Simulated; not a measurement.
System: rocksalt YN, space group Fm-3m, 2 atoms in the primitive cell, relaxed with r2SCAN; unstrained, cubic a = 4.896 Å. All lengths are scaled by the strain listed; symmetry fixes the atoms. Points keep the names and reduced coordinates of the unstrained primitive cell. Computed with an electronic-structure code: PBE, built-in PAW set, no spin polarisation, no spin-orbit coupling, 10×10×10 k mesh, 420 eV cutoff.

At 0 % the lowest conduction levels at the points plotted lie 0.20 eV (X), 2.45 eV (U), 3.14 eV (Γ) and 3.99 eV (W) above the valence top at Γ.

Q: How does each level move from −2 % to +5 %?

A: X rises by 0.31 eV, U falls by 0.21 eV, Γ falls by 0.34 eV and W falls by 0.54 eV. Straight lines through the points have slopes of +45 at X, −30 at U, −49 at Γ and −76 at W (meV for each 1 % of strain). The lowest is the one at X, over the whole range, so among these points the gap stays indirect.

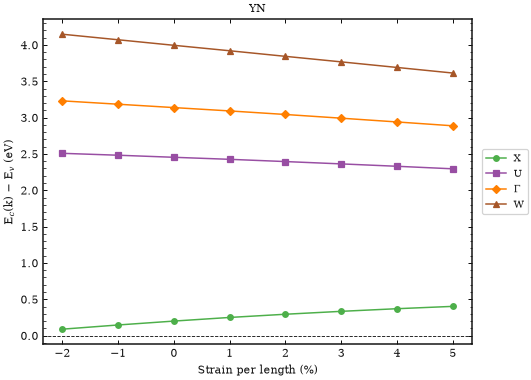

Lowest conduction level at each named k point, counted from the valence-band top at Γ. The names follow the standardised cell of this lattice; in reduced coordinates of the cell that was run, X is (0.5, 0, 0.5), U is (0.625, 0.25, 0.625) and W is (0.5, 0.25, 0.75).

```
strain  X (eV)  U (eV)  Γ (eV)  W (eV)
  −2 %    0.09    2.51    3.23    4.15
  −1 %    0.15    2.48    3.18    4.07
   0 %    0.20    2.45    3.14    3.99
  +1 %    0.25    2.43    3.09    3.92
  +2 %    0.29    2.39    3.04    3.84
  +3 %    0.33    2.36    2.99    3.77
  +4 %    0.37    2.33    2.94    3.69
  +5 %    0.40    2.29    2.89    3.61
```

LDA, GGA and most meta-GGA functionals understate gaps.

Timing: 8 timed runs behind this (PBE single point; inputs of 2 atoms) needed 0.55 to 1.6 s of wall time each (median 0.61 s), on 2 threads of AMD EPYC 7R13 (Zen 3) or Arm Neoverse V1 (where recorded). Some hosts were shared, and the program was a development build.
